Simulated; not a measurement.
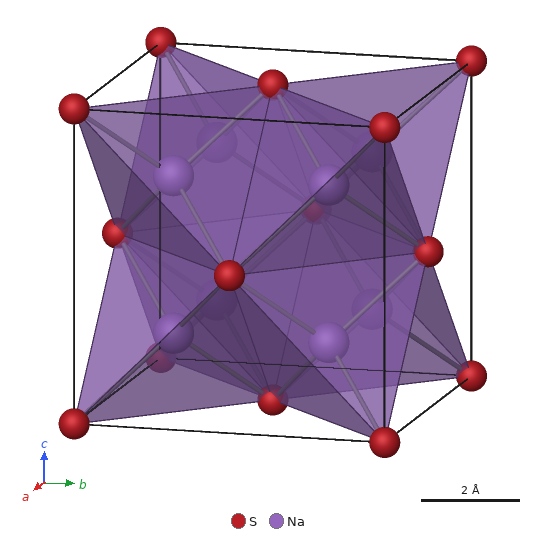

Polyhedral drawing of the structure, looking slightly off an axis. Thin lines show the conventional unit cell, with boundary atoms drawn in all their periodic places.

Na$_{2}$S, antifluorite, space group Fm-3m (No. 225), a = 6.609 Å, b = 6.609 Å, c = 6.609 Å, α = 90.00°, β = 90.00°, γ = 90.00°. The structure was taken from a structure type filled with these elements by a generator (whether the compound takes this form wasn't checked). The cell was then strained or its atoms displaced on purpose. A calculation with the program used it as input.

This one geometry was computed with an electronic-structure code (DFT, plane waves, PAW) at three levels of theory: r2SCAN, HSE06 and PBE. It was relaxed with r2SCAN and then strained.

**How does the band gap change with the level of theory?**

PBE: a gap of 2.39 eV, direct; r2SCAN: a gap of 2.93 eV, direct; HSE06: a gap of 3.36 eV, direct.

**Collect the results in a table.**

| level | cutoff (eV) | k-mesh of the run's cell | gap (eV) | pressure (GPa) |
| --- | --- | --- | --- | --- |
| r2SCAN | 500 | 8×8×8 | 2.93 | -1.2 |
| HSE06 | 420 | 6×6×6 | 3.36 | -1.1 |
| PBE | 420 | 8×8×8 | 2.39 | -0.5 |

Gaps are taken on the k-mesh, the band path or extra points of each run.

Wall time of the runs with 3 atoms in the input: PBE single point, 0.8 s; r2SCAN single point, 1.8 s; HSE06 single point, 31 s. They ran on 4 threads of Arm Neoverse V1. The times give a sense of scale, and aren't a controlled comparison. The hosts were shared with other jobs. The program was a development build.
